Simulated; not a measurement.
**Two runs on Ge**

System: Ge (2 atoms in the cell).
Method of the first run: DFT, PBE, all-electron LAPW, scalar-relativistic, no spin polarisation.

Its volume is 0.60 times that of the source entry. Text and figures count atoms from 1; the logs count them from 0 in places.

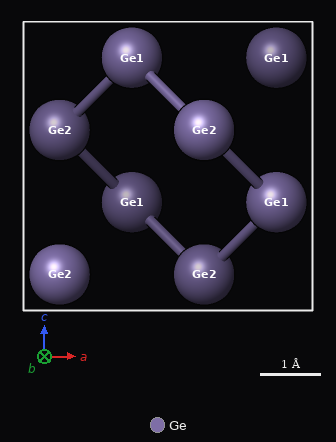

Fig. 1: The structure as given in the input (ball-and-stick view of the cell 4 times as large as that of the calculation, set on its symmetry axes, along the b axis; atoms are numbered from 1 in the order of the input). Near neighbours in the crystal (not all of them lie inside the picture): Ge has 4 Ge at 2.10 Å.

## The input, the first run
```yaml
crystal:
  lattice:
    - [0.0, 2.4300537139, 2.4300537139]
    - [2.4300537139, 0.0, 2.4300537139]
    - [2.4300537139, 2.4300537139, 0.0]
  atoms:
    - { symbol: Ge, position: [-0.125, -0.125, -0.125] }
    - { symbol: Ge, position: [0.125, 0.125, 0.125] }
kpoints:
  mp_grid: { grid: [11, 11, 11] }
scf:
  occupations: { method: fermi_dirac, width: 0.08 }
hamiltonian:
  xc: pbe
  pseudopotentials: { kind: all_electron, lapw: { basis_error: 0.001 } }
output:
  forces: true
  stress: true
  eigenvalues: true
  populations: true
```

Launched with:
```bash
dft run input.yaml --threads 1 --pin off --max-ram 2048MiB --backend cpu --events-out ev --progress --plain --runs-dir out
```

Hardware: 1 thread of Intel Xeon (Granite Rapids), 32 GiB of memory available, shared host.

## Output, shortened to warnings, some set-up lines, iterations and results (the first run)
```
Basis set: ecut = 459.65466045848905 eV, 645 PW (Γ), exchange–correlation at level 2
Symmetry: 48 space group operations
k-points: 56 of 1331
Initial density: superposition of atomic densities (chi_scale 0.1, normalization cell)
[...]
SCF iter   1: F=—  HF=-114229.179130 eV  |F-HF|=—  |Δ(HF+E_count)|=         —  Δρ=5.06e-2  dr2=7.56e-1  ethr=1.71e-3  ⟨swp⟩=2.1  Hψ=9480  notcnv=0
SCF iter   2: F=—  HF=-114229.090751 eV  |F-HF|=—  |Δ(HF+E_count)|=   8.84e-2  Δρ=3.63e-2  dr2=4.70e-1  ethr=1.71e-3  ⟨swp⟩=2.0  Hψ=4097  notcnv=0
SCF iter   3: F=—  HF=-114229.032980 eV  |F-HF|=—  |Δ(HF+E_count)|=   5.78e-2  Δρ=1.35e-2  dr2=8.16e-2  ethr=1.07e-3  ⟨swp⟩=2.0  Hψ=4368  notcnv=0
SCF iter   4: F=—  HF=-114228.962305 eV  |F-HF|=—  |Δ(HF+E_count)|=   7.07e-2  Δρ=6.73e-3  dr2=1.29e-2  ethr=1.86e-4  ⟨swp⟩=2.0  Hψ=4102  notcnv=0
SCF iter   5: F=—  HF=-114228.962263 eV  |F-HF|=—  |Δ(HF+E_count)|=         —  Δρ=1.77e-3  dr2=7.76e-4  ethr=1.76e-6  ⟨swp⟩=2.0  Hψ=7413  notcnv=0
SCF iter   6: F=—  HF=-114228.963053 eV  |F-HF|=—  |Δ(HF+E_count)|=   7.90e-4  Δρ=4.36e-4  dr2=3.96e-5  ethr=1.76e-6  ⟨swp⟩=3.0  Hψ=4305  notcnv=0
SCF iter   7: F=—  HF=-114228.963099 eV  |F-HF|=—  |Δ(HF+E_count)|=   4.55e-5  Δρ=3.66e-5  dr2=1.64e-7  ethr=9.01e-8  ⟨swp⟩=3.0  Hψ=4328  notcnv=0
SCF iter   8: F=-114228.963099 eV  HF=-114228.963099 eV  |F-HF|=6.63e-8  |Δ(HF+E_count)|=   6.99e-7  Δρ=1.10e-5  dr2=1.86e-8  ethr=3.72e-10  ⟨swp⟩=3.0  Hψ=4328  notcnv=0
SCF 1 converged in 8 iterations: F = -114228.963099 eV  dr2 = 1.86e-8
SCF converged after 8 iterations
Free energy (F): -114228.963099 eV
Harris-Foulkes:  -114228.963099 eV  (|F-HF|=6.63e-8)
Internal energy: -114228.958587 eV  (E = F + TS)
E sigma→0 (E₀):  -114228.960843 eV
Entropy (-TS):   -0.004512 eV (-2.256 meV/atom)
Fermi energy:    18.295675 eV
--- Per-component energies (eV) ---
  E_band       = -1767.682445
  E_kinetic    = 116675.603366
  E_xc         = -4349.679527
  E_electrostatic = -226554.882427  (all electrons and nuclei)
  E_smearing   = -0.004512  (= −TS)
  E_closure    = 0.000000  (closes the sum)
  E_atoms      = -114223.599835  (free atoms, spherical and without spin; not in F)
  Σ components = -114228.963099   (vs F -114228.963099, Δ=0.00e0)
  Basis errors (estimates in eV, not in F): energy 4.3e-4 per atom: plane waves 4.0e-4 (2.3e-4 summed), levels above the bands 1.9e-49, relativity 9.4e-8, radial functions 3.5e-5, core shells 2.5e-10; eigenvalues (radial functions only) 4.5e-7; not estimated: angular momenta, meshes, grids; target …
--- Forces (eV/Å), atoms counted from 1 ---
  atom   1  Ge    -0.00000000    -0.00000000     0.00000000
  atom   2  Ge    -0.00000000     0.00000000     0.00000000
  max |Σ_I F_I| component: 6.94e-18 eV/Å
--- Stress (GPa, compression-positive) ---
       97.476197       0.000000       0.000000
        0.000000      97.476197       0.000000
        0.000000       0.000000      97.476197
  P = ⅓ Tr σ = 97.4762 GPa (974.762 kbar)
--- Löwdin populations: 2 sites ---
  site symbol       q [e]
     0     Ge     31.9743
     1     Ge     31.9743
  spilling = 0.000803 (of n_electrons = 64.000000)
```

For the second run the input was changed thus:
```diff
-  pseudopotentials: { kind: all_electron, lapw: { basis_error: 0.001 } }
+  pseudopotentials: { kind: paw }
```

Predict how the results change.

The total energies belong to different models, so their difference says nothing on which is more stable or more accurate. The pressure goes from 97.48 to 97.80 GPa. The SCF takes 6 iterations against 8. The plane waves at Γ go from 645 to 537. The two runs start from different initial densities, which also moves the count.

## Output, shortened to warnings, some set-up lines, iterations and results (the second run)
```
Basis set: ecut = 420 eV, 537 PW (Γ), exchange–correlation on 48×48×48 points (8 copies of the dense FFT grid, shifted against one another)
Symmetry: 48 space group operations
k-points: 56 of 1331
Initial density: superposition of atomic densities (neutral atoms: chi_scale 0, normalization atom), corrected by the library's trained network
[...]
SCF iter   1: F=—  HF=-8586.305643 eV  |F-HF|=—  |Δ(HF+E_count)|=         —  Δρ=2.83e-3  dr2=2.83e-3  ethr=1.77e-3  ⟨swp⟩=5.6  Hψ=4624  notcnv=0
SCF iter   2: F=—  HF=-8586.305793 eV  |F-HF|=—  |Δ(HF+E_count)|=   1.49e-4  Δρ=2.08e-3  dr2=1.57e-3  ethr=1.01e-5  ⟨swp⟩=1.9  Hψ=1604  notcnv=0
SCF iter   3: F=—  HF=-8586.305713 eV  |F-HF|=—  |Δ(HF+E_count)|=   7.93e-5  Δρ=7.86e-4  dr2=1.78e-4  ethr=5.62e-6  ⟨swp⟩=2.4  Hψ=1794  notcnv=0
SCF iter   4: F=—  HF=-8586.305642 eV  |F-HF|=—  |Δ(HF+E_count)|=   7.12e-5  Δρ=3.83e-4  dr2=1.64e-5  ethr=6.34e-7  ⟨swp⟩=2.0  Hψ=1791  notcnv=0
SCF iter   5: F=—  HF=-8586.305668 eV  |F-HF|=—  |Δ(HF+E_count)|=   2.53e-5  Δρ=7.94e-5  dr2=2.10e-6  ethr=5.86e-8  ⟨swp⟩=2.0  Hψ=1209  notcnv=0
SCF iter   6: F=-8586.305670 eV  HF=-8586.305670 eV  |F-HF|=1.34e-7  |Δ(HF+E_count)|=   2.60e-6  Δρ=1.58e-5  dr2=3.30e-8  ethr=3.57e-10  ⟨swp⟩=3.1  Hψ=4113  notcnv=0
SCF 1 converged in 6 iterations: F = -8586.305670 eV  dr2 = 3.30e-8
SCF converged after 6 iterations
Free energy (F): -8586.305670 eV
Harris-Foulkes:  -8586.305670 eV  (|F-HF|=1.34e-7)
Internal energy: -8586.301129 eV  (E = F + TS)
E sigma→0 (E₀):  -8586.303400 eV
Entropy (-TS):   -0.004542 eV (-2.271 meV/atom)
Fermi energy:    16.067582 eV
--- Per-component energies (eV) ---
  E_band       = -122.833029
  E_kinetic    = 241.021164
  E_local      = -4245.737100  (includes V_loc(G=0)·N_el)
  E_nonlocal   = 844.030692
  E_hartree    = 1903.266319
  E_xc         = -159.803165
  E_vxc        = -140.679584  (∫ρ·V_xc dr)
  E_paw        = -4040.892960  (= ΣΔE_a)
  E_vpaw       = -628.005388  (= ΣTr[D̂ρ^β])
  E_aug_tail   = 0.000843  (compensation charges beyond the density's cutoff)
  E_ewald      = -3128.186921
  E_smearing   = -0.004542  (= −TS)
  E_closure    = 0.000000  (closes the sum)
  Σ components = -8586.305670   (vs F -8586.305670, Δ=0.00e0)
--- Forces (eV/Å), atoms counted from 1 ---
  atom   1  Ge     0.00000000     0.00000000     0.00000000
  atom   2  Ge     0.00000000    -0.00000000     0.00000000
  max |Σ_I F_I| component: 1.85e-17 eV/Å
--- Stress (GPa, compression-positive) ---
       97.797618       0.000000       0.000000
       -0.000000      97.797618       0.000000
       -0.000000       0.000000      97.797618
  P = ⅓ Tr σ = 97.7976 GPa (977.976 kbar)
--- Löwdin populations: 2 sites ---
  site symbol       q [e]
     0     Ge     13.9776
     1     Ge     13.9776
  spilling = 0.001598 (of n_electrons = 28.000000)
```

## The two runs side by side

| quantity | the first run | the second run |
| --- | --- | --- |
| outcome | converged | converged |
| free energy per atom (eV) | −57114.4815 | −4293.1528 |
| energy per atom, smearing taken to zero (eV) | −57114.4804 | −4293.1517 |
| pressure (GPa) | 97.48 | 97.80 |
| largest force (eV/Å) | 0.000 | 0.000 |
| SCF iterations | 8 | 6 |
| irreducible k-points | 56 | 56 |
| plane waves at Γ | 645 | 537 |
| wall time (shared host) | 9.4 s | 0.94 s |

For the first run: The cell is under a pressure of 97 GPa at this level, so it is not at its volume of zero pressure. For the second run: The cell is under a pressure of 98 GPa at this level, so it is not at its volume of zero pressure.
